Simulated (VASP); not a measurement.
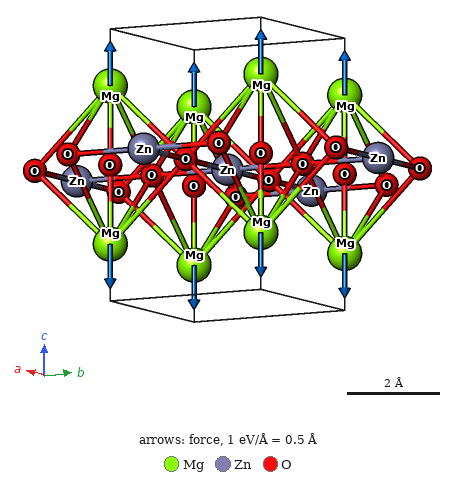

Starting geometry of a crystal of Mg₂ZnO₃ (a generated structure, set up in P4/mmm) with the computed forces as blue arrows. A ball-and-stick model of the cell of the calculation, seen from a free direction.

The run lets cell and atoms move.

These are results of VASP, Kohn-Sham DFT of a periodic cell, PBE, VASP PAW PBE potentials, recommended, not measurements.

Input file:
```
SYSTEM = Mg2ZnO3
PREC     = Normal         ! precision mode
ENCUT    = 520            ! plane-wave cutoff, eV
EDIFF    = 1E-4           ! SCF threshold, eV
ISMEAR   = 0              ! smearing method
SIGMA    = 0.15           ! smearing width, eV
LREAL    = .False.        ! projectors in reciprocal space
LASPH    = .True.         ! aspherical terms in the spheres
NELM     = 60             ! most SCF steps
ALGO     = Fast           ! electronic algorithm
ISIF     = 3              ! what is computed and relaxed
LWAVE    = .False.        ! write WAVECAR
LCHARG   = .False.        ! write CHGCAR
GGA      = PE             ! functional
IBRION   = 2              ! ionic algorithm
NSW      = 24             ! ionic steps
EDIFFG   = -0.08          ! ionic threshold
```

Launched with:
```bash
cat potpaw_PBE.64/Mg/POTCAR potpaw_PBE.64/Zn/POTCAR potpaw_PBE.64/O/POTCAR > POTCAR
mpirun -np 1 vasp_std > vasp.out
```

**Is this structure relaxed? If not, where do the atoms go?**

It isn't relaxed: the largest force vector, on Mg atoms, is 2.03 eV/Å. Measured relative to the changing cell, the final displacements run against the starting forces (cosine between the two patterns −1.00). Over 8 geometry steps the energy falls by 2.085 eV per cell of the calculation. The largest force component goes from 2 to 0.043 eV/Å. Pressure: 31.03 GPa at the start and 0.28 GPa at the end. The largest moves relative to the cell, 0.048 Å, are those of Mg atoms. Zn and O stay in place. The drawn cell changes as follows: a = b 3.762 → 4.164 Å (+10.7 %), c 5.998 → 6.488 Å (+8.2 %); the volume changes by +32.5 %. Some distances before and after: Mg–Mg 2.511 → 2.812 Å, Mg–O 2.565 → 2.777 Å, O–Zn 1.881 → 2.082 Å, Mg–O 1.744 → 1.838 Å. The space group stays P4/mmm (No. 123). The volume changes by over a tenth within one run on a fixed set of plane waves, so the end point should be relaxed again from the new cell.

Limits of the set-up: without a dispersion correction the spacing of layers or molecules that only dispersion holds together is unreliable.

The PBE cell relaxation behind this (6 atoms in its input) took 79 s of wall time on one MPI rank of Intel Xeon Platinum 8259CL (Skylake/Cascade Lake). The host was shared with other jobs.
